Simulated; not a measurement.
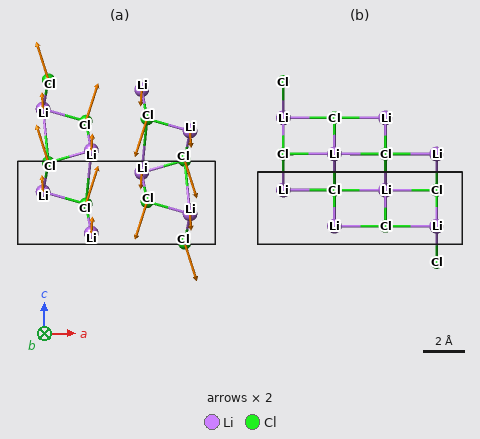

The structure of a crystal of LiCl (built on the GeS-62 type type) before (left) and after (right) a relaxation, at one scale. The orange arrows give the displacements (the part carried along by the change of the cell is left out), magnified 2 times.

A ball-and-stick model of the cell of the calculation, repeated 1 × 1 × 2 with one cell outlined, seen along the b axis.

All numbers below come from an electronic-structure code, DFT, PBEsol, plane waves, PAW.

Input file:
```yaml
crystal:
  lattice:
    - [9.78631539, 0.0, 0.0]
    - [0.0, 3.27078012, 0.0]
    - [0.0, 0.0, 4.10590381]
  atoms:
    - { symbol: Li, position: [0.87224634, 0.25, 0.36689105] }
    - { symbol: Li, position: [0.12775366, 0.75, 0.63310895] }
    - { symbol: Li, position: [0.62775366, 0.75, 0.86689105] }
    - { symbol: Li, position: [0.37224634, 0.25, 0.13310895] }
    - { symbol: Cl, position: [0.65483072, 0.25, 0.51478817] }
    - { symbol: Cl, position: [0.34516928, 0.75, 0.48521183] }
    - { symbol: Cl, position: [0.84516928, 0.75, 0.01478817] }
    - { symbol: Cl, position: [0.15483072, 0.25, 0.98521183] }
kpoints:
  mp_grid: { grid: [2, 6, 6] }
hamiltonian:
  xc: pbesol
scf:
  occupations: { method: fermi_dirac, width: 0.03 }
relax:
  f_tol: 0.01
  cell: {}
  max_steps: 120
```

Run as
```bash
dft run input.yaml --threads 2 --pin off --max-ram 29491MiB --backend cpu --events-out ev --progress --plain --runs-dir out
```

### What changed between the two?

The energy falls by 2.743 eV per cell of the calculation in 11 accepted moves (12 points after the start). The largest force component goes from 1.1 to 0.0015 eV/Å. Pressure: 7.55 GPa at the start and 0.00 GPa at the end. The SCF was repeated once at an unchanged geometry on a basis and grid sized afresh for the cell, which shifted the energy by 0.3 meV per cell of the calculation at most. The largest moves relative to the cell, 1.00 Å, are those of Cl5, Cl6, Cl7 and Cl8. Cl7 goes roughly along −c. Largest moves by element: Cl 1.00 Å, Li 0.42 Å. The volume changes by −1.2 %, with a 9.786 → 10.129 Å (+3.5 %), b 3.271 → 3.580 Å (+9.5 %), c 4.106 → 3.581 Å (−12.8 %). Among the contacts that change: Li1–Cl8 3.179 → 2.532 Å, Li1–Cl7 3.134 → 2.533 Å, Li1–Cl7 (another image) 2.199 → 2.531 Å, Li1–Cl5 2.213 → 2.532 Å. New near contacts form: Li1–Cl8 (3.18 → 2.53 Å), Li2–Cl7 (3.18 → 2.53 Å), Li3–Cl6 (3.18 → 2.53 Å), Li4–Cl5 (3.18 → 2.53 Å). Among the angles between lasting bonds that change: Li2–Cl6–Li4 107.2° → 90.0°, Li4–Cl6–Li4 96.1° → 90.0°, Cl8–Li2–Cl8 96.1° → 90.0°. The space group (tolerance 0.01 Å) goes from Pnma (No. 62) to Fm-3m (No. 225).

Run time: the PBEsol relaxation behind this (8 atoms in its input) needed 29 s of wall time on 2 threads of AMD EPYC 7R13 (Zen 3), with a peak memory of 0.58 GiB. The host was shared with other jobs. The program was a development build.
